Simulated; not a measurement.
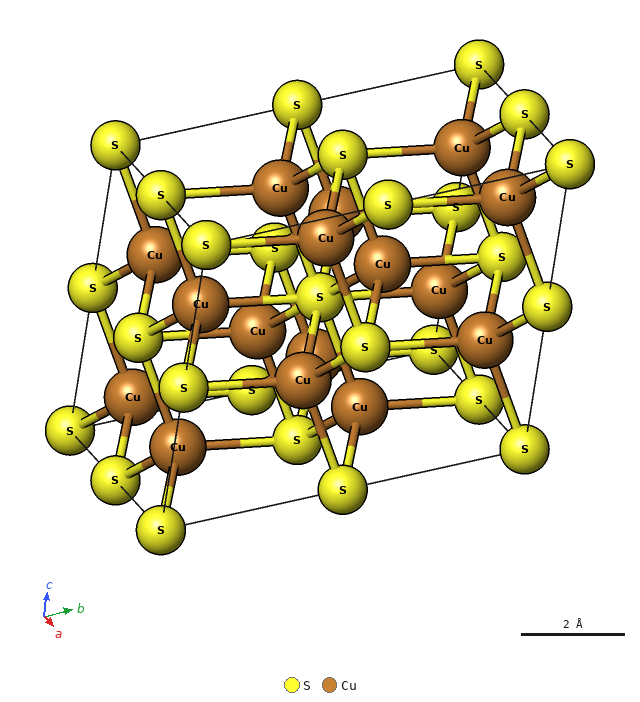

**Figure 1.** The starting structure (ball-and-stick view of the cell of the calculation, seen slightly off an axis). An atom can appear more than once, as a periodic image.

## Molecular dynamics, with input and output: Cu$_{2}$S (part 1 of 4)

- system: Cu$_{2}$S (Fm-3m, 24 atoms in the cell)
- method: DFT, r2SCAN, plane waves, PAW

The structure was built on a prototype by a generator. The run did not end well. The geometry comes from this level: r2SCAN. It belongs to a series of runs on one base structure; here: npt_langevin at 1000 K.

**Log**
```
Warning: md: disabling space-group detection — thermal motion breaks the input geometry's symmetry, so no spatial operation reduces the k-mesh or symmetrises the density; time reversal is kept, so that k and −k are solved as one point where they differ and the mesh holds both, and exact exchange and, on two spinor components, a DFT+U term hold to it where the run has them: on two components no moment then forms, and a state that bears one, which a typed moment (crystal.atoms[].spin; refused beside efield: under a hybrid functional) reaches, can lie lower, under hf by electronvolts; crystal.symmetry.detect: false (a key that needs symmetry detection or time reversal refuses this as the deck is read) with time_reversal: false beside it drops time reversal too
Engine: dft, aarch64-unknown-linux-gnu
Pseudopotentials: kind: paw
Pseudopotential: S, paw, valence charge 6, recommended cutoff 500 eV (meta_gga), S.paw
Pseudopotential: Cu, paw, valence charge 19, recommended cutoff 500 eV (meta_gga), Cu.paw
Functional definition: r2SCAN
  parameter k0 = 0.174
  parameter k1 = 0.065
  parameter a1 = 4.9479
  exchange = r2scan_x(k0 = k0, k1 = k1, a1 = a1)
  correlation = r2scan_c
Crystal: 24 atoms, lattice volume = 338.069 Å³
Basis set: ecut = 500 eV (smoothed over ±3.0 %; plane waves to 520.2 eV, density to 2080.8 eV), 9185 PW (Γ), exchange–correlation on 240×240×240 points (64 copies of the dense FFT grid, shifted against one another)
Bands: 212, of which v1, the nominal top of the filled ones, is band 176 counted from 1 (175 counted from 0)
Symmetry: 1 space group operations
k-points: 8
Non-local potential: S, projectors of the file, l = 0: 2, l = 1: 2, l = 2: 2
Non-local potential: Cu, projectors of the file, l = 0: 3, l = 1: 2, l = 2: 3, l = 3: 1
PAW form: soft (Blöchl's): semilocal exchange-correlation on the pseudo side does not see the compensation charge
PAW frozen core: S, regenerated for the run's functional (the file was generated under x = pbe(κ = 0.804, μ = 0.2195149727645171), c = pbe(β = 0.06672455060314922))
PAW frozen core: Cu, regenerated for the run's functional (the file was generated under x = pbe(κ = 0.804, μ = 0.2195149727645171), c = pbe(β = 0.06672455060314922))
PAW one-centre angular grid: S, 302 points (default); XC on 160 Gauss nodes
PAW one-centre angular grid: Cu, 590 points (default); XC on 160 Gauss nodes
Initial density: superposition of atomic densities (neutral atoms: chi_scale 0, normalization atom), corrected by the library's trained network
Initial wavefunctions: pseudopotential atomic-orbital guess
Functional: x = r2scan, c = r2scan; τ floored in thin density (d = 2e-4 eV/Å³)
SCF iter   1: F=—  HF=-113349.083304 eV  |F-HF|=—  |Δ(HF+E_count)|=         —  Δρ=3.95e-2  dr2=3.04e0  dr2_τ=3.98e-2  ethr=1.77e-3  ⟨swp⟩=5.0  Hψ=5903  notcnv=0  defer=14
preconditioner: auto → LDOS  [insulator: Δε(μ)=1.044 eV  Ē_g=9.428 eV  σ=0.086 eV  W_gap=0.69  n_scr=112 (ndim 8)  ℏωp=30.2 eV  f_vac=0.046  D(μ)=2.07/eV (n_scr^D=8)  ε∞_Penn≈11.3  β→1.0]
SCF iter   2: F=—  HF=-113351.501561 eV  |F-HF|=—  |Δ(HF+E_count)|=    2.42e0  Δρ=7.52e-2  dr2=1.07e1  dr2_τ=5.70e-2  ethr=8.63e-4  ⟨swp⟩=2.1  Hψ=3475  notcnv=0  defer=184  recentre
SCF iter   3: F=—  HF=-113348.758943 eV  |F-HF|=—  |Δ(HF+E_count)|=    2.74e0  Δρ=1.58e-2  dr2=4.94e-1  dr2_τ=3.21e-3  ethr=8.63e-4  ⟨swp⟩=2.1  Hψ=3519  notcnv=0  defer=134
SCF iter   4: F=—  HF=-113348.664543 eV  |F-HF|=—  |Δ(HF+E_count)|=   9.44e-2  Δρ=2.56e-4  dr2=1.26e-4  dr2_τ=1.08e-5  ethr=1.40e-4  ⟨swp⟩=2.0  Hψ=2626  notcnv=0  defer=116
automatic band count: iteration 4 solves 204 bands in place of 212: the levels show a gap, and the empty bands left out lie too high to hold charge; the band table lists the bands solved (type scf.n_extra_bands for more)
SCF iter   5: F=—  HF=-113348.664619 eV  |F-HF|=—  |Δ(HF+E_count)|=   7.61e-5  Δρ=8.46e-5  dr2=2.20e-5  dr2_τ=2.04e-6  ethr=3.57e-8  ⟨swp⟩=2.5  Hψ=2935  notcnv=0  defer=116
SCF iter   6: F=—  HF=-113348.665342 eV  |F-HF|=—  |Δ(HF+E_count)|=   7.23e-4  Δρ=2.93e-5  dr2=8.93e-7  dr2_τ=1.34e-7  ethr=6.25e-9  ⟨swp⟩=2.0  Hψ=2413  notcnv=0  defer=116
SCF iter   7: F=—  HF=-113348.665344 eV  |F-HF|=—  |Δ(HF+E_count)|=   1.49e-6  Δρ=1.21e-5  dr2=4.25e-7  dr2_τ=5.01e-9  ethr=2.54e-10  ⟨swp⟩=2.0  Hψ=2615  notcnv=0  defer=116
SCF iter   8: F=—  HF=-113348.665344 eV  |F-HF|=—  |Δ(HF+E_count)|=   9.19e-8  Δρ=3.54e-6  dr2=2.76e-8  dr2_τ=7.20e-10  ethr=1.21e-10  ⟨swp⟩=2.0  Hψ=2355  notcnv=0  defer=116
SCF iter   9: F=-113348.665344 eV  HF=-113348.665344 eV  |F-HF|=1.56e-9  |Δ(HF+E_count)|=   1.76e-9  Δρ=1.19e-6  dr2=2.88e-9  dr2_τ=5.71e-11  ethr=6.82e-12  ⟨swp⟩=4.0  Hψ=4831  notcnv=0
SCF 1 converged in 9 iterations: F = -113348.665344 eV  dr2 = 2.88e-9
  greatest PAW one-centre occupation: 1.000 electrons in one spin orbital (limit 2), on the Cu atom at site 4 (counted from 0), in its partial waves of l = 0
md step     0: t =     0.00 fs  T =   958.3 K  F+E_penalty+E_count = -113348.66534363 eV  E_kin = 2.972980 eV  conserved = -113346.19417261 eV  P_inst = 1.3639 GPa  V = 338.0693 Å³  selection 1  (9 SCF iters)
Crystal: 24 atoms, lattice volume = 338.111 Å³
Initial density: handed on by an earlier stage of this run
Initial wavefunctions: those handed on with the density
iter 1 solved again at ethr=1.19e-6 eV; its pass at ethr=3.10e-3 eV (dr2=4.20e-3 eV) is discarded
SCF iter   1: F=—  HF=-113348.588529 eV  |F-HF|=—  |Δ(HF+E_count)|=         —  Δρ=1.28e-3  dr2=5.22e-3  dr2_τ=1.16e-1  ethr=1.19e-6  ⟨swp⟩=2.5  Hψ=7721  notcnv=0
automatic band count: iteration 1 solves 204 bands in place of 212: the levels show a gap, and the empty bands left out lie too high to hold charge; the band table lists the bands solved (type scf.n_extra_bands for more)
preconditioner: auto → LDOS  [insulator: Δε(μ)=0.828 eV  Ē_g=8.429 eV  σ=0.086 eV  W_gap=0.68  n_scr=112 (ndim 8)  ℏωp=30.2 eV  f_vac=0.049  D(μ)=2.10/eV (n_scr^D=8)  ε∞_Penn≈13.9  β→1.0]
SCF iter   2: F=—  HF=-113348.664687 eV  |F-HF|=—  |Δ(HF+E_count)|=   7.62e-2  Δρ=1.22e-3  dr2=9.26e-3  dr2_τ=1.27e-4  ethr=1.19e-6  ⟨swp⟩=3.0  Hψ=3476  notcnv=0
SCF iter   3: F=—  HF=-113348.661841 eV  |F-HF|=—  |Δ(HF+E_count)|=   2.85e-3  Δρ=5.03e-4  dr2=1.28e-3  dr2_τ=5.11e-6  ethr=1.19e-6  ⟨swp⟩=2.0  Hψ=2471  notcnv=0
SCF iter   4: F=—  HF=-113348.661571 eV  |F-HF|=—  |Δ(HF+E_count)|=   2.70e-4  Δρ=2.30e-4  dr2=1.85e-4  dr2_τ=1.25e-6  ethr=3.64e-7  ⟨swp⟩=2.0  Hψ=2458  notcnv=0
SCF iter   5: F=—  HF=-113348.661538 eV  |F-HF|=—  |Δ(HF+E_count)|=   3.34e-5  Δρ=1.50e-4  dr2=6.31e-5  dr2_τ=6.03e-7  ethr=5.25e-8  ⟨swp⟩=2.0  Hψ=3017  notcnv=0
SCF iter   6: F=—  HF=-113348.661557 eV  |F-HF|=—  |Δ(HF+E_count)|=   1.90e-5  Δρ=2.66e-5  dr2=1.63e-6  dr2_τ=3.46e-8  ethr=1.79e-8  ⟨swp⟩=2.0  Hψ=2465  notcnv=0
SCF iter   7: F=—  HF=-113348.661979 eV  |F-HF|=—  |Δ(HF+E_count)|=   4.22e-4  Δρ=9.98e-6  dr2=2.67e-7  dr2_τ=5.72e-9  ethr=4.63e-10  ⟨swp⟩=2.0  Hψ=2458  notcnv=0
SCF iter   8: F=-113348.661979 eV  HF=-113348.661979 eV  |F-HF|=2.15e-9  |Δ(HF+E_count)|=   6.69e-8  Δρ=2.10e-6  dr2=9.51e-9  dr2_τ=5.47e-10  ethr=6.82e-12  ⟨swp⟩=3.0  Hψ=6508  notcnv=0
SCF 2 converged in 8 iterations: F = -113348.661979 eV  dr2 = 9.51e-9
  greatest PAW one-centre occupation: 1.000 electrons in one spin orbital (limit 2), on the Cu atom at site 8 (counted from 0), in its partial waves of l = 0
md step     1: t =     1.50 fs  T =   970.4 K  F+E_penalty+E_count = -113348.66197857 eV  E_kin = 3.010267 eV  conserved = -113346.19422421 eV  P_inst = 1.3724 GPa  V = 338.1107 Å³  selection 1  (8 SCF iters)
[... from here on the SCF iterations and repeated set-up lines of each step are left out, up to the last step ...]
SCF 3 converged in 8 iterations: F = -113348.651790 eV  dr2 = 1.55e-8
md step     2: t =     3.00 fs  T =   941.2 K  F+E_penalty+E_count = -113348.65178979 eV  E_kin = 2.919773 eV  conserved = -113346.19421364 eV  P_inst = 1.3348 GPa  V = 338.2339 Å³  selection 1  (8 SCF iters)
SCF 4 converged in 8 iterations: F = -113348.635208 eV  dr2 = 9.82e-9
md step     3: t =     4.50 fs  T =   922.9 K  F+E_penalty+E_count = -113348.63520768 eV  E_kin = 2.862966 eV  conserved = -113346.19418506 eV  P_inst = 1.3138 GPa  V = 338.4007 Å³  selection 1  (8 SCF iters)
SCF 5 converged in 9 iterations: F = -113348.612127 eV  dr2 = 3.50e-9
md step     4: t =     6.00 fs  T =   920.6 K  F+E_penalty+E_count = -113348.61212685 eV  E_kin = 2.855835 eV  conserved = -113346.19421713 eV  P_inst = 1.3358 GPa  V = 338.5476 Å³  selection 1  (9 SCF iters)
SCF 6 converged in 7 iterations: F = -113348.582642 eV  dr2 = 8.28e-9
md step     5: t =     7.50 fs  T =   868.5 K  F+E_penalty+E_count = -113348.58264247 eV  E_kin = 2.694333 eV  conserved = -113346.19417064 eV  P_inst = 1.3226 GPa  V = 338.7168 Å³  selection 1  (7 SCF iters)
SCF 7 converged in 7 iterations: F = -113348.547403 eV  dr2 = 7.76e-9
md step     6: t =     9.00 fs  T =   869.0 K  F+E_penalty+E_count = -113348.54740348 eV  E_kin = 2.695970 eV  conserved = -113346.19422130 eV  P_inst = 1.3735 GPa  V = 338.9000 Å³  selection 1  (7 SCF iters)
SCF 8 converged in 7 iterations: F = -113348.506199 eV  dr2 = 6.39e-9
md step     7: t =    10.50 fs  T =   859.2 K  F+E_penalty+E_count = -113348.50619896 eV  E_kin = 2.665566 eV  conserved = -113346.19420510 eV  P_inst = 1.4412 GPa  V = 339.0519 Å³  selection 1  (7 SCF iters)
SCF 9 converged in 7 iterations: F = -113348.459963 eV  dr2 = 7.48e-9
md step     8: t =    12.00 fs  T =   889.0 K  F+E_penalty+E_count = -113348.45996290 eV  E_kin = 2.757840 eV  conserved = -113346.19420867 eV  P_inst = 1.5620 GPa  V = 339.1986 Å³  selection 1  (7 SCF iters)
SCF 10 converged in 7 iterations: F = -113348.408396 eV  dr2 = 9.43e-9
md step     9: t =    13.50 fs  T =   845.8 K  F+E_penalty+E_count = -113348.40839586 eV  E_kin = 2.623978 eV  conserved = -113346.19419291 eV  P_inst = 1.6352 GPa  V = 339.3127 Å³  selection 1  (7 SCF iters)
SCF 11 converged in 9 iterations: F = -113348.350163 eV  dr2 = 6.77e-9
md step    10: t =    15.00 fs  T =   852.2 K  F+E_penalty+E_count = -113348.35016279 eV  E_kin = 2.643729 eV  conserved = -113346.19426294 eV  P_inst = 1.7965 GPa  V = 339.3527 Å³  selection 1  (9 SCF iters)
SCF 12 converged in 7 iterations: F = -113348.289114 eV  dr2 = 6.51e-9
md step    11: t =    16.50 fs  T =   800.7 K  F+E_penalty+E_count = -113348.28911396 eV  E_kin = 2.484008 eV  conserved = -113346.19406672 eV  P_inst = 1.9117 GPa  V = 339.3842 Å³  selection 1  (7 SCF iters)
SCF 13 converged in 7 iterations: F = -113348.227819 eV  dr2 = 5.33e-9
md step    12: t =    18.00 fs  T =   796.8 K  F+E_penalty+E_count = -113348.22781929 eV  E_kin = 2.471847 eV  conserved = -113346.19402083 eV  P_inst = 2.0528 GPa  V = 339.4966 Å³  selection 1  (7 SCF iters)
SCF 14 converged in 7 iterations: F = -113348.165196 eV  dr2 = 4.69e-9
md step    13: t =    19.50 fs  T =   762.1 K  F+E_penalty+E_count = -113348.16519618 eV  E_kin = 2.364363 eV  conserved = -113346.19401443 eV  P_inst = 2.1585 GPa  V = 339.6423 Å³  selection 1  (7 SCF iters)
SCF 15 converged in 7 iterations: F = -113348.103183 eV  dr2 = 6.24e-9
md step    14: t =    21.00 fs  T =   760.6 K  F+E_penalty+E_count = -113348.10318343 eV  E_kin = 2.359450 eV  conserved = -113346.19396222 eV  P_inst = 2.3019 GPa  V = 339.7691 Å³  selection 1  (7 SCF iters)
SCF 16 converged in 7 iterations: F = -113348.038881 eV  dr2 = 1.01e-8
md step    15: t =    22.50 fs  T =   726.1 K  F+E_penalty+E_count = -113348.03888104 eV  E_kin = 2.252581 eV  conserved = -113346.19406807 eV  P_inst = 2.4346 GPa  V = 339.8437 Å³  selection 1  (7 SCF iters)
Crystal: 24 atoms, lattice volume = 339.833 Å³
SCF iter   1: F=—  HF=-113347.967815 eV  |F-HF|=—  |Δ(HF+E_count)|=         —  Δρ=1.75e-4  dr2=8.41e-5  dr2_τ=1.15e-3  ethr=1.92e-7  ⟨swp⟩=5.9  Hψ=5894  notcnv=0  defer=101
automatic band count: iteration 1 solves 204 bands in place of 212: the levels show a gap, and the empty bands left out lie too high to hold charge; the band table lists the bands solved (type scf.n_extra_bands for more)
preconditioner: auto → LDOS  [insulator: Δε(μ)=0.760 eV  Ē_g=8.455 eV  σ=0.086 eV  W_gap=0.64  n_scr=112 (ndim 8)  ℏωp=30.1 eV  f_vac=0.050  D(μ)=2.12/eV (n_scr^D=8)  ε∞_Penn≈13.7  β→1.0]
SCF iter   2: F=—  HF=-113347.968590 eV  |F-HF|=—  |Δ(HF+E_count)|=   7.74e-4  Δρ=2.12e-4  dr2=1.70e-4  dr2_τ=1.46e-6  ethr=2.39e-8  ⟨swp⟩=2.0  Hψ=3293  notcnv=0  defer=103
SCF iter   3: F=—  HF=-113347.968555 eV  |F-HF|=—  |Δ(HF+E_count)|=   3.43e-5  Δρ=5.84e-5  dr2=9.92e-6  dr2_τ=1.43e-7  ethr=2.39e-8  ⟨swp⟩=2.0  Hψ=2917  notcnv=0  defer=103
SCF iter   4: F=—  HF=-113347.968978 eV  |F-HF|=—  |Δ(HF+E_count)|=   4.22e-4  Δρ=2.92e-5  dr2=2.12e-6  dr2_τ=2.56e-8  ethr=2.82e-9  ⟨swp⟩=2.0  Hψ=2693  notcnv=0  defer=103
SCF iter   5: F=—  HF=-113347.968978 eV  |F-HF|=—  |Δ(HF+E_count)|=   3.60e-7  Δρ=2.64e-5  dr2=1.83e-6  dr2_τ=2.04e-8  ethr=6.03e-10  ⟨swp⟩=2.0  Hψ=2875  notcnv=0  defer=103
SCF iter   6: F=—  HF=-113347.968977 eV  |F-HF|=—  |Δ(HF+E_count)|=   4.50e-7  Δρ=4.92e-6  dr2=7.17e-8  dr2_τ=1.85e-9  ethr=5.19e-10  ⟨swp⟩=2.0  Hψ=2337  notcnv=0  defer=103
SCF iter   7: F=-113347.968977 eV  HF=-113347.968977 eV  |F-HF|=7.71e-9  |Δ(HF+E_count)|=   1.55e-8  Δρ=1.80e-6  dr2=8.95e-9  dr2_τ=2.56e-10  ethr=6.82e-12  ⟨swp⟩=4.0  Hψ=5265  notcnv=0
SCF 17 converged in 7 iterations: F = -113347.968977 eV  dr2 = 8.95e-9
md step    16: t =    24.00 fs  T =   745.3 K  F+E_penalty+E_count = -113347.96897744 eV  E_kin = 2.312067 eV  conserved = -113346.19414206 eV  P_inst = 2.6576 GPa  V = 339.8328 Å³  selection 1  (7 SCF iters)
```

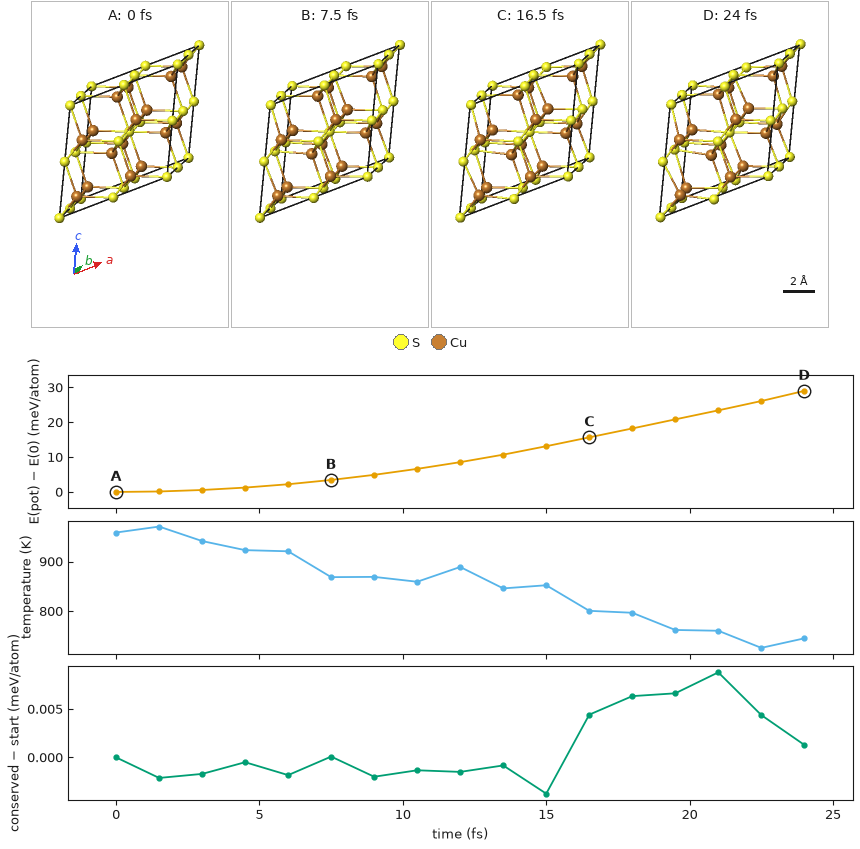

**Figure 2.** Frames of the molecular dynamics (ball-and-stick, reduced simulation cell, seen slightly off an axis) above the curves, on which the letters mark them. The trajectory kept here has 17 frames over 24 fs. The temperature starts at 958 K, ranges from 726 to 970 K and averages 798 K over the second half. The potential energy ends 29.0 meV/atom above its first value. The conserved quantity stays within 0.013 meV/atom. With the common drift removed, the root-mean-square displacement is 0.14 Å, and Cu2 has moved furthest (0.32 Å).

```
Step cancelled. What follows is not a result of the run: it is the report of the last solve that finished, which converged after 7 SCF iterations.
Free energy (F): -113347.968977 eV
Harris-Foulkes:  -113347.968977 eV  (|F-HF|=7.71e-9)
Internal energy: -113347.914998 eV  (E = F + TS)
E sigma→0 (E₀):  -113347.941988 eV
Entropy (-TS):   -0.053979 eV (-2.249 meV/atom)
Fermi energy:    13.071613 eV
--- Per-component energies (eV) ---
  E_band       = -7042.715820
  E_kinetic    = 5679.081162
  E_local      = -79094.880301  (includes V_loc(G=0)·N_el)
  E_nonlocal   = 6741.622065
  E_hartree    = 35190.929416
  E_xc         = -2059.013875
  E_vxc        = -2720.593945  (∫ρ·V_xc dr)
  E_paw        = -31889.796364  (= ΣΔE_a)
  E_vpaw       = -8201.642205  (= ΣTr[D̂ρ^β])
  E_aug_tail   = 0.001962  (compensation charges beyond the density's cutoff)
  E_vtau       = 171.832282  (kinetic-family band-sum trace: ∫τ·v_τ [+ j·A + Jᵃ·Aᵃ] dr)
  E_ewald      = -47910.163201
  E_core_change = -5.695862  (= ΣΔE_core)
  E_smearing   = -0.053979  (= −TS)
  E_closure    = 0.000000  (closes the sum)
  Σ components = -113347.968977   (vs F -113347.968977, Δ=0.00e0)
```

The r2SCAN dynamics run behind this (24 atoms in its input) was stopped at its time limit after 7.6 min of wall time on 4 threads of Arm Neoverse V1, with a peak memory of 2.9 GiB. The command was `dft run input.yaml --threads 4 --pin off --max-ram 3686MiB --backend cpu --events-out ev --progress --plain --runs-dir out`. The host was shared, so the time is rough. The program was a development build.
